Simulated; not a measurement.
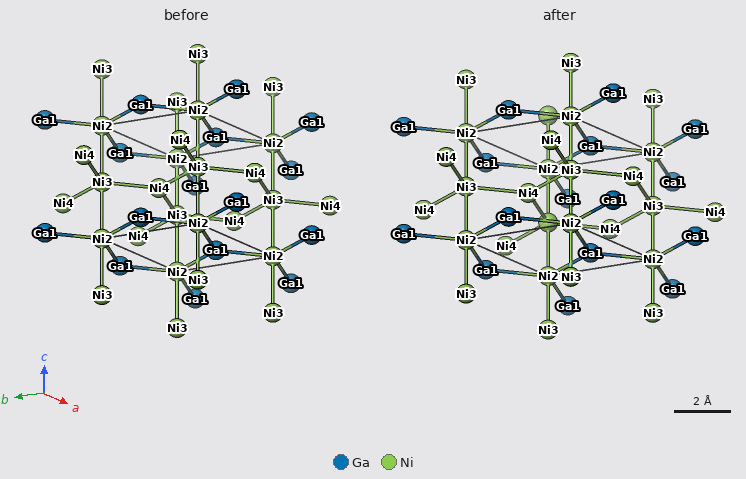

The structure of crystalline GaNi3 (a generated structure, set up in P-6m2) (coarse preliminary run) before (left) and after (right) a relaxation, at one scale.

A ball-and-stick model of the cell of the calculation, seen from a free direction.

The calculation used DFT PBE, scalar-relativistic, plane waves, PAW. Set-up: plane-wave cutoff 420 eV; k-point mesh 6 × 6 × 4; occupations gaussian; smearing width 0.1 eV; collinear spin; cell and atoms relaxed; force threshold 0.04 eV/Å; at most 70 steps.

Question: Describe what moved and what it gained.

Answer: The atoms keep their places relative to the cell (all moves are under 0.005 Å). The drawn cell changes as follows: a = b 3.637 → 3.974 Å (+9.3 %), c 4.670 → 4.425 Å (−5.2 %); the volume changes by +13.1 %. Among the contacts that change: Ga1–Ni2 2.100 → 2.295 Å, Ni3–Ni4 2.100 → 2.295 Å, Ni2–Ni3 2.335 → 2.213 Å. The space group stays P-6m2 (No. 187). The energy falls by 268 meV per atom in 5 accepted moves (7 points after the start). All forces vanish by symmetry, so only the cell relaxes. The pressure goes from 23.46 to 0.05 GPa. At 2 points the geometry stayed and the basis and grid were re-selected for the new cell (energy shift of 3.6 meV per atom at most each time). The program noted that the starting moments weren't kept. Cost: 3.8 min on 1 thread of Intel(R) Xeon(R) Platinum 8259CL CPU @ 2.50GHz (Skylake/Cascade Lake) (shared host), peak memory 0.44 GiB.
